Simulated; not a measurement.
# Band-structure calculation of BeSe

The run: band-structure calculation of BeSe (F-43m, 2 atoms in the cell). Method and program: DFT, LDA, all-electron LAPW, scalar-relativistic, no spin polarisation.

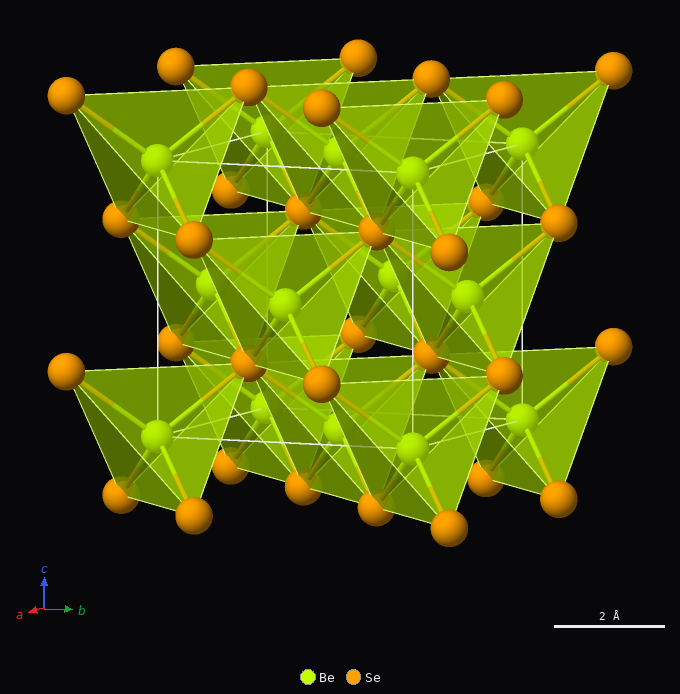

Figure 1. The structure (polyhedral view of the cell 4 times as large as that of the calculation, set on its symmetry axes, seen slightly off an axis; polyhedra are completed across the faces of the cell). An atom can appear more than once, as a periodic image.

## Input
```yaml
crystal:
  lattice:
    - [0.0, 2.5407323067, 2.5407323067]
    - [2.5407323067, 0.0, 2.5407323067]
    - [2.5407323067, 2.5407323067, 0.0]
  atoms:
    - { symbol: Be, position: [0.0, 0.0, 0.0] }
    - { symbol: Se, position: [0.25, 0.25, 0.25] }
kpoints:
  mp_grid: { grid: [10, 10, 10] }
  band_path:
    path:
      - [0.0, 0.0, 0.0]
      - [-0.5, -0.5, 0.0]
      - [-0.375, -0.375, 0.25]
      - [-0.375, 0.0, 0.375]
      - [0.0, 0.0, 0.0]
      - [0.0, 0.0, 0.5]
      - [-0.5, -0.25, 0.25]
      - [-0.5, -0.5, 0.0]
    npoints: 14
scf:
  occupations: { method: fermi_dirac, width: 0.02 }
hamiltonian:
  xc: lda
  pseudopotentials: { kind: all_electron, lapw: { basis_error: 0.0005 } }
output:
  forces: true
  stress: true
  eigenvalues: true
  populations: true
```

Hardware: 1 thread of Arm Neoverse V1, 24 GiB of memory available, shared host.

Command:
```bash
dft run input.yaml --threads 1 --pin off --max-ram 2048MiB --backend cpu --events-out ev --progress --plain --runs-dir out
```

## What the program printed
```
Be: projections on atomic orbitals take those of the free atom 1s2 2s2, of charge +0.00 (hamiltonian.pseudopotentials.projection_atoms)
Se: projections on atomic orbitals take those of the free atom 1s2 2s2 2p6 3s2 3p6 3d10 4s2 4p4, of charge +0.00 (hamiltonian.pseudopotentials.projection_atoms)
LAPW: plane waves up to 8.624 Å⁻¹, error target 5.0e-4 eV per atom; small_component_spin mean_spin; Be in spheres of 0.913 Å, 4 of its electrons in bands, Dirac shells []; Se in spheres of 1.287 Å, 24 of its electrons in bands, Dirac shells [] (how accurate: hamiltonian.pseudopotentials.lapw.basis_error, Limitations)
Engine: dft, aarch64-unknown-linux-gnu
Pseudopotentials: kind: all_electron
Pseudopotential: Be, LAPW, valence charge 4, lapw/all_electron/scalar/gaussian/Be, Koelling and Harmon's equation, gaussian nucleus
Pseudopotential: Se, LAPW, valence charge 24, lapw/all_electron/scalar/gaussian/Se, Koelling and Harmon's equation, gaussian nucleus
Functional definition: SPW92
  exchange = slater_x
  correlation = pw_c
Crystal: 2 atoms, lattice volume = 32.802 Å³
Basis set: ecut = 283.3755786238943 eV, 339 PW (Γ), exchange–correlation at level 2
Bands: 18, of which v1, the nominal top of the filled ones, is band 14 counted from 1 (13 counted from 0)
Symmetry: 24 space group operations
Space group: F-43m (ITA 216), of the structure as read, at distance tolerance 3.2e-5 Å
k-points: 47 of 1000 (time reversal used)
Non-local potential: Be, projectors of the file, none
Non-local potential: Se, projectors of the file, none
Initial density: superposition of atomic densities (chi_scale 0.1, normalization cell, long waves kept (reshape's long-wave potential 0.00 eV rms))
Initial wavefunctions: plane waves of lowest kinetic energy (no species holds an atomic orbital)
Functional: x = slater, c = lda
iter 1 solved again at ethr=1.70e-3 eV; its pass at ethr=1.00e-1 eV (dr2=4.77e-1 eV) is discarded
SCF iter   1: F=—  HF=-66439.199506 eV  |F-HF|=—  |Δ(HF+E_count)|=         —  Δρ=3.46e-2  dr2=4.79e-1  ethr=1.70e-3  ⟨swp⟩=2.0  Hψ=5675  notcnv=0
preconditioner: auto → none  [insulator: Δε(μ)=2.713 eV  Ē_g=12.381 eV  σ=0.020 eV  W_gap=1.00  n_scr=14 (ndim 8)  ℏωp=18.3 eV  f_vac=0.000  D(μ)=0.00/eV (n_scr^D=0)  ε∞_Penn≈3.2]
SCF iter   2: F=—  HF=-66439.041451 eV  |F-HF|=—  |Δ(HF+E_count)|=   1.58e-1  Δρ=1.36e-2  dr2=6.85e-2  ethr=1.70e-3  ⟨swp⟩=2.7  Hψ=2576  notcnv=0
iter 3 solved again at ethr=1.10e-6 eV; its pass at ethr=2.45e-4 eV (dr2=3.08e-4 eV) is discarded
SCF iter   3: F=—  HF=-66439.019937 eV  |F-HF|=—  |Δ(HF+E_count)|=   2.15e-2  Δρ=1.00e-3  dr2=3.13e-4  ethr=1.10e-6  ⟨swp⟩=2.1  Hψ=4387  notcnv=0
SCF iter   4: F=—  HF=-66439.019973 eV  |F-HF|=—  |Δ(HF+E_count)|=         —  Δρ=1.10e-4  dr2=5.03e-6  ethr=1.10e-6  ⟨swp⟩=2.0  Hψ=2350  notcnv=0
the basis was enlarged: its passes take 121.0 KiB over the memory plan, 1 of 1 planned eigensolver slots
SCF iter   5: F=—  HF=-66439.019968 eV  |F-HF|=—  |Δ(HF+E_count)|=   5.14e-6  Δρ=3.58e-5  dr2=4.64e-7  ethr=1.80e-8  ⟨swp⟩=2.7  Hψ=2399  notcnv=0
SCF iter   6: F=-66439.019968 eV  HF=-66439.019968 eV  |F-HF|=8.91e-9  |Δ(HF+E_count)|=   3.59e-7  Δρ=8.71e-6  dr2=2.27e-8  ethr=1.66e-9  ⟨swp⟩=2.0  Hψ=2350  notcnv=0
SCF 1 converged in 6 iterations: F = -66439.019968 eV  dr2 = 2.27e-8
```

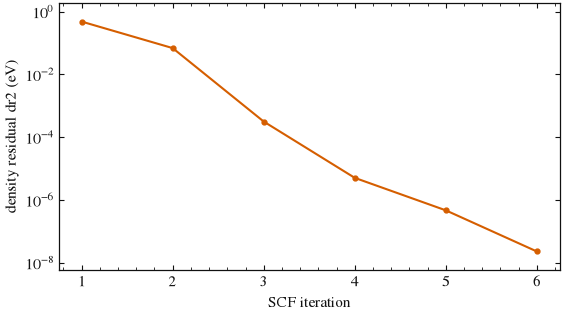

Figure 2. Convergence of the self-consistent field: density residual dr2 against the SCF iteration. The residual falls at every step.

```
NSCF: frozen V_eff on 99 k-points
SCF converged after 6 iterations
Free energy (F): -66439.019968 eV
Harris-Foulkes:  -66439.019968 eV  (|F-HF|=8.91e-9)
Internal energy: -66439.019968 eV  (E = F + TS)
E sigma→0 (E₀):  -66439.019968 eV
Fermi energy:    8.981693 eV
--- Per-component energies (eV) ---
  E_band       = -1779.202899
  E_kinetic    = 67976.044188
  E_xc         = -2383.485732
  E_electrostatic = -132031.578423  (all electrons and nuclei)
  E_smearing   = -0.000000  (= −TS)
  E_closure    = 0.000000  (closes the sum)
  E_atoms      = -66428.987103  (free atoms, spherical and without spin; not in F)
  Σ components = -66439.019968   (vs F -66439.019968, Δ=0.00e0)
  Basis errors (estimates in eV, not in F): energy 2.4e-4 per atom: plane waves 2.3e-4 (1.3e-4 summed), levels above the bands 5.7e-184, relativity 2.5e-9, radial functions 1.3e-5, core shells 7.2e-11; eigenvalues (radial functions only) 1.3e-6; not estimated: angular momenta, meshes, grids; target (lapw.basis_error) 5.0e-4; muffin-tin radii Be 0.913 Å, Se 1.287 Å
--- Forces (eV/Å), atoms counted from 1 ---
  atom   1  Be     0.00000000    -0.00000000     0.00000000
  atom   2  Se    -0.00000000    -0.00000000     0.00000000
  max |Σ_I F_I| component: 5.55e-17 eV/Å
--- Stress (GPa, compression-positive) ---
       -0.003069       0.000000      -0.000000
        0.000000      -0.003069       0.000000
       -0.000000       0.000000      -0.003069
  P = ⅓ Tr σ = -0.0031 GPa (-0.031 kbar)
--- Band table (eV; the first three rows and the last of 47) ---
  k-point 0: bands = ["-198.2809", "-138.3190", "-138.3190", "-138.3190", "-90.3593", "-39.0905", "-39.0905", "-39.0905", "-39.0829", "-39.0829", "-6.2990", "7.7808", "7.7808", "7.7808", "12.2165", "12.7331", "12.7331", "12.7331"]
  k-point 1: bands = ["-198.2809", "-138.3190", "-138.3190", "-138.3190", "-90.3593", "-39.0905", "-39.0904", "-39.0904", "-39.0829", "-39.0829", "-6.1955", "6.8222", "7.6301", "7.6301", "12.3414", "12.9802", "12.9802", "13.5926"]
  k-point 2: bands = ["-198.2809", "-138.3190", "-138.3190", "-138.3190", "-90.3593", "-39.0903", "-39.0902", "-39.0902", "-39.0829", "-39.0829", "-5.9014", "5.0868", "7.2948", "7.2948", "12.3101", "13.4747", "13.4747", "15.3828"]
  k-point 46: bands = ["-198.2809", "-138.3190", "-138.3190", "-138.3190", "-90.3593", "-39.0900", "-39.0893", "-39.0886", "-39.0832", "-39.0824", "-4.3558", "3.1048", "3.9512", "4.3367", "12.9989", "14.3296", "15.8583", "16.8155"]
--- Löwdin populations: 2 sites ---
  site symbol       q [e]
     0     Be      2.6239
     1     Se     35.0391
  spilling = 0.008871 (of n_electrons = 38.000000)
```

## File populations.tsv
```
# site	symbol	l	j	q
# orbitals = lowdin
# n_electrons = 38.000000
# spilling = 0.008871
# projection_atom_Be: 1s2 2s2
# projection_atom_Se: 1s2 2s2 2p6 3s2 3p6 3d10 4s2 4p4
0	Be	0_1S	-	1.994444
0	Be	0_2S	-	0.629410
1	Se	0_1S	-	1.999995
1	Se	0_2S	-	1.999800
1	Se	0_3S	-	1.996094
1	Se	0_4S	-	1.827643
1	Se	1_2P	-	5.999992
1	Se	1_3P	-	5.999113
1	Se	1_4P	-	5.216985
1	Se	2_3D	-	9.999437
```

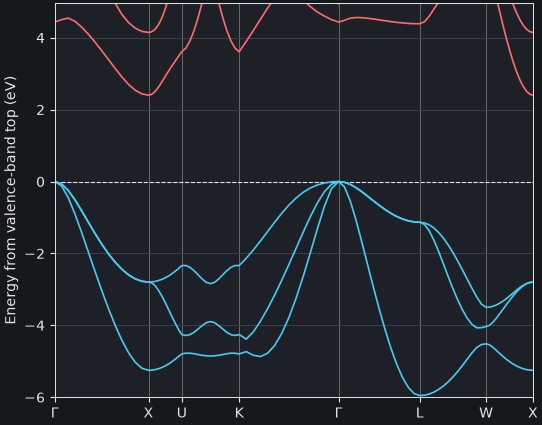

Figure 3. Band structure along Γ–X–U–K–Γ–L–W–X, with energies from the valence-band top. There is a gap of 2.40 eV on this path, indirect, from Γ to X.

## Results in brief

| quantity | value |
| --- | --- |
| outcome | converged |
| space group (tolerance 0.01 Å) | F-43m (216) |
| electrons in bands | 28 |
| free energy | −66439.0200 eV |
| Fermi energy | 8.982 eV |
| gap on the k-point mesh | 2.40 eV |
| pressure | 0.00 GPa |
| largest force (length of the vector) | under 0.001 eV/Å |
| wall time | 19 s |
| peak memory | 0.28 GiB |
